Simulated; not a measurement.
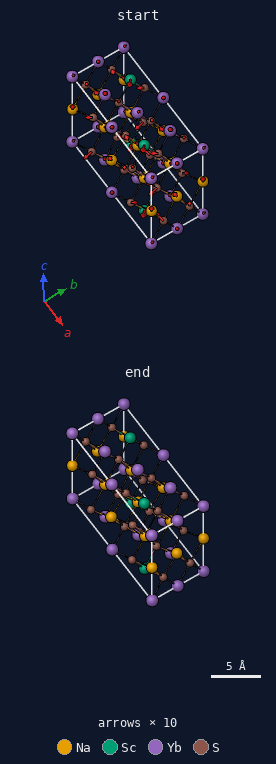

The structure of solid Na$_{4}$Yb$_{3}$ScS$_{8}$ (a generated structure, set up in P1) before (top) and after (bottom) a relaxation, at one scale. The red arrows give the displacements (the part carried along by the change of the cell is left out), magnified 10 times.

Style: ball-and-stick. Shown: the larger cell on standard axes (2 times the calculation's cell), from a free direction.

Level of theory: DFT PBE+U, scalar-relativistic, plane waves, PAW.

Input
```yaml
crystal:
  lattice:
    - [3.9229718595, -6.7947865773, 1.6e-09]
    - [-3.9229718595, -6.7947865773, 1.6e-09]
    - [0.0, -4.5298577198, -6.6044748759]
  atoms:
    - { symbol: Na, position: [0.0049003659, 0.0033489757, 0.4966214272] }
    - { symbol: Na, position: [0.5012449516, 0.0035913918, 0.4954597061] }
    - { symbol: Na, position: [0.0019549526, 0.497204225, 0.4977110994] }
    - { symbol: Na, position: [0.5029326799, 0.4978162481, 0.5022998141] }
    - { symbol: Sc, position: [0.498465976, 0.5028677583, 0.0003240146] }
    - { symbol: Yb, position: [-0.0027318947, 0.4974468265, 0.0034642934], spin: 1.0 }
    - { symbol: Yb, position: [0.4977953161, 0.0022039381, -0.0015690528], spin: 1.0 }
    - { symbol: Yb, position: [0.0051482592, -0.0006269002, 0.9973679858], spin: 1.0 }
    - { symbol: S, position: [0.7590163655, 0.7572405311, 0.2272089142] }
    - { symbol: S, position: [0.2550259606, 0.7583737693, 0.2239576507] }
    - { symbol: S, position: [0.7595803183, 0.2599091024, 0.2203662675] }
    - { symbol: S, position: [0.2642550211, 0.2570769627, 0.2143119079] }
    - { symbol: S, position: [0.2462242811, 0.2352761065, 0.7749879263] }
    - { symbol: S, position: [0.7447389688, 0.2383528012, 0.7749453795] }
    - { symbol: S, position: [0.241320205, 0.7366599855, 0.7748609345] }
    - { symbol: S, position: [0.7368285235, 0.7383463685, 0.783733968] }
basis:
  ecutwfc: 420
kpoints:
  mp_grid: { grid: [3, 3, 4] }
hamiltonian:
  xc: pbe
  hubbard: { sites: [{ species: Yb, l: f, u_eff: 4.0 }] }
scf:
  occupations: { method: gaussian, width: 0.05 }
  lower_state_search: "off"
output:
  forces: true
  stress: true
  eigenvalues: true
  populations: true
  hubbard: { sites: [{ species: Yb, l: f }] }
  write_density: true
  write_potential: true
  elf: true
  volumetric_format: npy
magnetization:
  spin_polarized: true
relax:
  adjacent_minimum: "off"
  f_tol: 0.03
  max_steps: 45
  cell: { stress_tol: 0.2 }
checkpoint:
  read: start.run
  write: ck
  compress: false
  write_wavefunctions: false
  write_every: 100000
```

Command:
```bash
dft run input.yaml --threads 8 --pin off --max-ram 14336MiB --backend cpu --events-out ev --progress --plain --runs-dir out
```

What changed between the two?

The run was cut off at its time limit before it had confirmed the relaxation, so the last structure need not be the relaxed one. Over 2 geometry steps the energy falls by 6.2 meV per atom. The largest force component goes from 0.65 to 0.38 eV/Å. The pressure goes from 0.01 to −0.08 GPa. The largest move relative to the cell is that of S14, 0.15 Å along [−2 0 −1]. By element the largest moves are S 0.15 Å, Sc 0.13 Å, Na 0.12 Å, Yb 0.07 Å. The drawn cell changes as follows: a 13.590 → 13.647 Å (+0.4 %), b 7.846 → 7.859 Å (+0.2 %), c 8.009 → 7.998 Å (−0.1 %), α 90.0° → 90.3°, β 124.4° → 124.6°, γ 90.0° → 89.7°; the volume changes by +0.3 %. Among the contacts that change: Na1–S12 2.890 → 3.040 Å, Sc5–S12 2.693 → 2.564 Å, Sc5–S11 2.698 → 2.574 Å, Na1–S15 2.896 → 3.015 Å. Bond angles that change, for instance: S14–Yb8–S15 92.4° → 99.2°, Na1–S14–Yb7 92.4° → 85.7°, Na1–S15–Yb6 92.7° → 86.1°.

The PBE+U cell relaxation behind this (16 atoms in its input) was stopped at its time limit after 18 min of wall time on 8 threads of AMD EPYC 7R43 (Zen 3), with a peak memory of 4.5 GiB. The host was shared, and the program was a development build.
